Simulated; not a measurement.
**AlGa3N4: geometry relaxation (part 2 of 2)**

Continued. System: AlGa3N4 (I4/mmm, 8 atoms in the cell). Method: DFT, PBE, plane waves, PAW, Ueff = -5 eV on Al p, no spin polarisation; cutoff 420 eV, 10×10×10 k-mesh, Gaussian smearing of 0.02 eV. The structure was made by a generator, so it may or may not be a known phase. Some settings of this run were made unusual or wrong on purpose.

Geometry of the input (Å; fractional positions):
```
-2.1094  2.1094  4.2301
2.1094  -2.1094  4.2301
2.1094  2.1094  -4.2301
Al 0.0000  0.0000  0.0000
Ga 0.2500  0.7500  0.5000
Ga 0.7500  0.2500  0.5000
Ga 0.5000  0.5000  0.0000
N  0.5000  0.0000  0.5000
N  -0.0000  0.5000  0.5000
N  0.2430  0.2430  -0.0000
N  0.7570  0.7570  0.0000
```

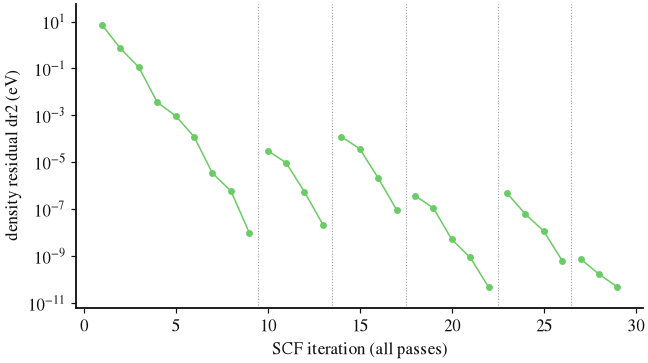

Convergence of the self-consistent field: density residual dr2 against the SCF iteration. The dotted lines part the SCF passes of the relaxation: geometry steps, rejected trials and re-solves on a re-selected basis. The 6 passes take 3 to 9 iterations each, 29 in all.

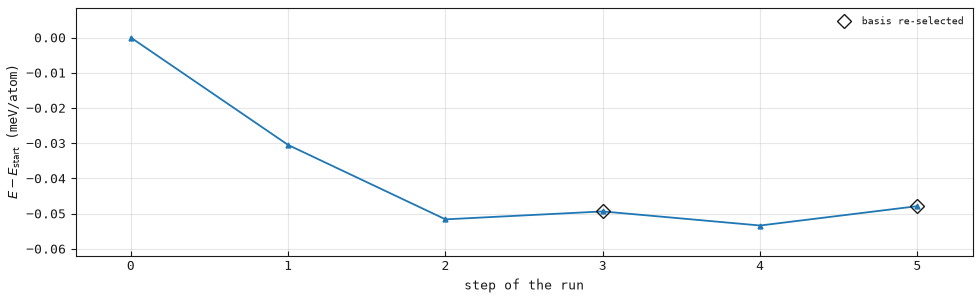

Progress of the relaxation, step by step (the first geometry is step 0 here and step 1 in the log). The energy falls by 0.1 meV per atom in 3 geometry steps. The largest force component goes from 0.062 to 0.00054 eV/Å. Pressure: −0.06 GPa at the start and −0.01 GPa at the end. 1 further SCF at an unchanged geometry re-selected the plane-wave basis for the new cell. The largest moves relative to the cell, 0.006 Å, are those of N7 and N8. Ga and Al stay in place. Among the contacts that change: Ga4–N7 2.174 → 2.182 Å. The space group stays I4/mmm (No. 139). The energy change given includes the shifts at the re-selections in mid-walk, which come without any move. A last SCF at the same geometry on a re-selected plane-wave basis shifts the energy by +0.0 meV per atom. (Atoms are counted from 1 in the order of the input.)

```
basis re-selected at this cell: Δ(F+E_penalty+E_count) = +4.377e-5 eV, ΔP = +0.000 GPa vs the last step (what re-selecting the basis moved, of the pressure what is left beyond the Pulay correction that the steps carried, after the strain that the cell walked since its last selection, with what the two solves' SCF thresholds leave and, on support functions, any second-order correction that the steps lacked; it is no measure of the basis error at this ecutwfc). This SCF's stress stands 1.65e-2 GPa from its target on what of the cell is left free (relax.cell.stress_tol is 5.00e-2 GPa) and its largest allowed force component is 5.40e-4 eV/Å (relax.f_tol is 1.00e-2 eV/Å): within both
SCF converged after 3 iterations
Free energy (F): -13427.392845 eV
Harris-Foulkes:  -13427.392845 eV  (|F-HF|=3.64e-11)
Internal energy: -13427.392845 eV  (E = F + TS)
E sigma→0 (E₀):  -13427.392845 eV
Fermi energy:    12.536729 eV
--- Per-component energies (eV) ---
  E_band       = 140.904847
  E_kinetic    = 900.947315
  E_local      = -5705.914264  (includes V_loc(G=0)·N_el)
  E_nonlocal   = 1485.566434
  E_hartree    = 2663.277826
  E_xc         = -486.730993
  E_vxc        = -509.387256  (∫ρ·V_xc dr)
  E_hubbard    = -2.857249  (on-site DFT+U / exact-exchange correction)
  E_vhub       = -1.873693  (the Hubbard potential's part of the band-sum identity)
  E_paw        = -6966.917827  (= ΣΔE_a)
  E_vpaw       = -1354.989381  (= ΣTr[D̂ρ^β])
  E_aug_tail   = -0.000231  (compensation charges beyond the density's cutoff)
  E_ewald      = -5314.763857
  E_smearing   = -0.000000  (= −TS)
  E_closure    = -0.000000  (closes the sum)
  Σ components = -13427.392845   (vs F -13427.392845, Δ=0.00e0)
--- Forces (eV/Å), atoms counted from 1 ---
  atom   1  Al    -0.00000000     0.00000000     0.00000000
  atom   2  Ga     0.00000000    -0.00000000     0.00000000
  atom   3  Ga    -0.00000000     0.00000000     0.00000000
  atom   4  Ga     0.00000000     0.00000000     0.00000000
  atom   5  N      0.00000000     0.00000000    -0.00000000
  atom   6  N     -0.00000000     0.00000000    -0.00000000
  atom   7  N      0.00000000     0.00000000     0.00054003
  atom   8  N      0.00000000     0.00000000    -0.00054003
  max |Σ_I F_I| component: 4.34e-19 eV/Å
--- Stress (GPa, compression-positive) ---
       -0.016533       0.000000       0.000000
        0.000000      -0.016533       0.000000
        0.000000       0.000000       0.004932
  P = ⅓ Tr σ = -0.0094 GPa (-0.094 kbar)
--- Band table (eV; the first three rows and the last of 102) ---
  k-point 0: bands = ["-4.8534", "-3.2156", "-3.1761", "-2.7437", "-1.8864", "-1.8735", "-1.8735", "-1.7773", "-1.7520", "-1.7443", "-1.7443", "-1.7255", "-1.5931", "-1.5730", "-1.5730", "-1.4617", "0.3241", "0.8142", "1.0265", "5.1690", "6.8392", "6.8392", "6.8661", "6.8661", "7.7218", "8.1212", "9.2848", "9.2848", "11.8174", "11.8174", "11.8471", "13.3086", "14.8016", "17.4067", "18.5955", "19.4241", "21.8797", "22.1798", "22.3317"]
  k-point 1: bands = ["-4.7815", "-3.1714", "-3.1250", "-2.7232", "-1.8828", "-1.8793", "-1.8737", "-1.7944", "-1.7619", "-1.7358", "-1.7314", "-1.7279", "-1.6158", "-1.5928", "-1.5763", "-1.4822", "0.1132", "0.7611", "0.7717", "5.3100", "5.9874", "6.2614", "7.2554", "7.2960", "8.5042", "8.7481", "8.8914", "9.4301", "11.0844", "11.7039", "11.8791", "13.9782", "15.3934", "17.4669", "18.6588", "19.7965", "20.9285", "21.1182", "22.4887"]
  k-point 2: bands = ["-4.4641", "-3.0472", "-2.9716", "-2.6548", "-1.8945", "-1.8886", "-1.8737", "-1.8292", "-1.7582", "-1.7482", "-1.7184", "-1.7154", "-1.6732", "-1.6437", "-1.5876", "-1.5231", "-0.3869", "0.1416", "0.6094", "5.0588", "5.4527", "5.7462", "7.2688", "8.2654", "8.4407", "9.6648", "9.8473", "9.9959", "10.1121", "11.2603", "12.0269", "15.1248", "16.4769", "17.7606", "18.9098", "19.7861", "19.9131", "20.6816", "22.8467"]
  k-point 101: bands = ["-3.9373", "-3.5789", "-3.1948", "-3.1169", "-1.9365", "-1.9365", "-1.8369", "-1.8004", "-1.6228", "-1.6228", "-1.6226", "-1.6097", "-1.5933", "-1.5920", "-1.5920", "-1.5737", "-1.4618", "0.6726", "1.1150", "5.1342", "5.1342", "8.4467", "8.5306", "9.2370", "9.2370", "9.2787", "9.3302", "10.4208", "10.4208", "10.5132", "10.5132", "12.9178", "13.8060", "16.9928", "18.1332", "19.4594", "19.4594", "20.7130", "21.2619"]
Occupation matrices written to [file]
--- Relaxed structure (4 steps of the walk, 4 accepted, 2 SCFs on fresh bases) ---
  F+E_penalty+E_count = -13427.39284531 eV   max|allowed force component| = 5.400e-4 eV/Å   (the final SCF, on the basis selected at the relaxed cell)
  cell:  # Å, volume = 75.2747 Å³
    - [-2.1081837717534007, 2.1081837717534007, 4.2342061622852345]
    - [2.1081837717534007, -2.1081837717534007, 4.2342061622852345]
    - [2.1081837717534007, 2.1081837717534007, -4.2342061622852345]
  atoms:
    - { symbol: Al, position: [-1.2815298836300871e-20, -1.2815298836300871e-20, -4.987637315048361e-37] }
    - { symbol: Ga, position: [0.25, 0.75, 0.5] }
    - { symbol: Ga, position: [0.75, 0.25, 0.5] }
    - { symbol: Ga, position: [0.5, 0.5, 6.316834840409072e-36] }
    - { symbol: N, position: [0.5, -1.2815298836300871e-20, 0.5] }
    - { symbol: N, position: [-1.2815298836300873e-20, 0.5, 0.5] }
    - { symbol: N, position: [0.2423391079027986, 0.2423391079027986, 3.078124284980424e-36] }
    - { symbol: N, position: [0.7576608920972013, 0.7576608920972013, 1.0536354521478514e-35] }
```

Trajectory as extended XYZ (Å, eV, eV/Å), 6 frames, from step=1 to step=6
```
8
Lattice="-2.1094 2.1094 4.2301 2.1094 -2.1094 4.2301 2.1094 2.1094 -4.2301" Properties=species:S:1:pos:R:3:forces:R:3 step=1 energy=-13427.39246 pressure_GPa=-0.06
Al    0.0000    0.0000    0.0000    0.0000   0.0000   0.0000
Ga    2.1094    0.0000    2.1151    0.0000   0.0000   0.0000
Ga    0.0000    2.1094    2.1151    0.0000   0.0000   0.0000
Ga    0.0000    0.0000    4.2301    0.0000   0.0000   0.0000
N     0.0000    2.1094    0.0000    0.0000   0.0000   0.0000
N     2.1094    0.0000    0.0000    0.0000   0.0000   0.0000
N     0.0000    0.0000    2.0561    0.0000   0.0000  -0.0617
N     0.0000    0.0000    6.4041    0.0000   0.0000   0.0617
8
Lattice="-2.1091 2.1091 4.2307 2.1091 -2.1091 4.2307 2.1091 2.1091 -4.2307" Properties=species:S:1:pos:R:3:forces:R:3 step=2 energy=-13427.39271 pressure_GPa=-0.03
Al    0.0000    0.0000    0.0000    0.0000   0.0000   0.0000
Ga    2.1091    0.0000    2.1154    0.0000   0.0000   0.0000
Ga    0.0000    2.1091    2.1154    0.0000   0.0000   0.0000
Ga    0.0000    0.0000    4.2307    0.0000   0.0000   0.0000
N     0.0000    2.1091    0.0000    0.0000   0.0000   0.0000
N     2.1091    0.0000    0.0000    0.0000   0.0000   0.0000
N     0.0000    0.0000    2.0545    0.0000   0.0000  -0.0403
N     0.0000    0.0000    6.4070    0.0000   0.0000   0.0403
8
Lattice="-2.1084 2.1084 4.2338 2.1084 -2.1084 4.2338 2.1084 2.1084 -4.2338" Properties=species:S:1:pos:R:3:forces:R:3 step=3 energy=-13427.39287 pressure_GPa=-0.03
Al    0.0000    0.0000    0.0000    0.0000   0.0000   0.0000
Ga    2.1084    0.0000    2.1169    0.0000   0.0000   0.0000
Ga    0.0000    2.1084    2.1169    0.0000   0.0000   0.0000
Ga    0.0000    0.0000    4.2338    0.0000   0.0000   0.0000
N     0.0000    2.1084    0.0000    0.0000   0.0000   0.0000
N     2.1084    0.0000    0.0000    0.0000   0.0000   0.0000
N     0.0000    0.0000    2.0520    0.0000   0.0000   0.0011
N     0.0000    0.0000    6.4156    0.0000   0.0000  -0.0011
8
Lattice="-2.1084 2.1084 4.2338 2.1084 -2.1084 4.2338 2.1084 2.1084 -4.2338" Properties=species:S:1:pos:R:3:forces:R:3 step=4 energy=-13427.39286 pressure_GPa=-0.03
Al    0.0000    0.0000    0.0000    0.0000   0.0000   0.0000
Ga    2.1084    0.0000    2.1169    0.0000   0.0000   0.0000
Ga    0.0000    2.1084    2.1169    0.0000   0.0000   0.0000
Ga    0.0000    0.0000    4.2338    0.0000   0.0000   0.0000
N     0.0000    2.1084    0.0000    0.0000   0.0000   0.0000
N     2.1084    0.0000    0.0000    0.0000   0.0000   0.0000
N     0.0000    0.0000    2.0520    0.0000   0.0000   0.0011
N     0.0000    0.0000    6.4156    0.0000   0.0000  -0.0011
8
Lattice="-2.1082 2.1082 4.2342 2.1082 -2.1082 4.2342 2.1082 2.1082 -4.2342" Properties=species:S:1:pos:R:3:forces:R:3 step=5 energy=-13427.39289 pressure_GPa=-0.01
Al    0.0000    0.0000    0.0000    0.0000   0.0000   0.0000
Ga    2.1082    0.0000    2.1171    0.0000   0.0000   0.0000
Ga    0.0000    2.1082    2.1171    0.0000   0.0000   0.0000
Ga    0.0000    0.0000    4.2342    0.0000   0.0000   0.0000
N     0.0000    2.1082    0.0000    0.0000   0.0000   0.0000
N     2.1082    0.0000    0.0000    0.0000   0.0000   0.0000
N     0.0000    0.0000    2.0522    0.0000   0.0000   0.0005
N     0.0000    0.0000    6.4162    0.0000   0.0000  -0.0005
8
Lattice="-2.1082 2.1082 4.2342 2.1082 -2.1082 4.2342 2.1082 2.1082 -4.2342" Properties=species:S:1:pos:R:3:forces:R:3 step=6 energy=-13427.39285 pressure_GPa=-0.01
Al    0.0000    0.0000    0.0000    0.0000   0.0000   0.0000
Ga    2.1082    0.0000    2.1171    0.0000   0.0000   0.0000
Ga    0.0000    2.1082    2.1171    0.0000   0.0000   0.0000
Ga    0.0000    0.0000    4.2342    0.0000   0.0000   0.0000
N     0.0000    2.1082    0.0000    0.0000   0.0000   0.0000
N     2.1082    0.0000    0.0000    0.0000   0.0000   0.0000
N     0.0000    0.0000    2.0522    0.0000   0.0000   0.0005
N     0.0000    0.0000    6.4162    0.0000   0.0000  -0.0005
```

Run time: the run behind this (8 atoms in its input) took 47 s of wall time on one thread of AMD EPYC 9B45 (Zen 5), with a peak memory of 0.81 GiB. Command: `dft run input.yaml --threads 1 --pin off --max-ram 2560MiB --backend cpu --events-out ev --progress --plain --runs-dir out`. The host was shared, so the time is rough. The program was a development build.
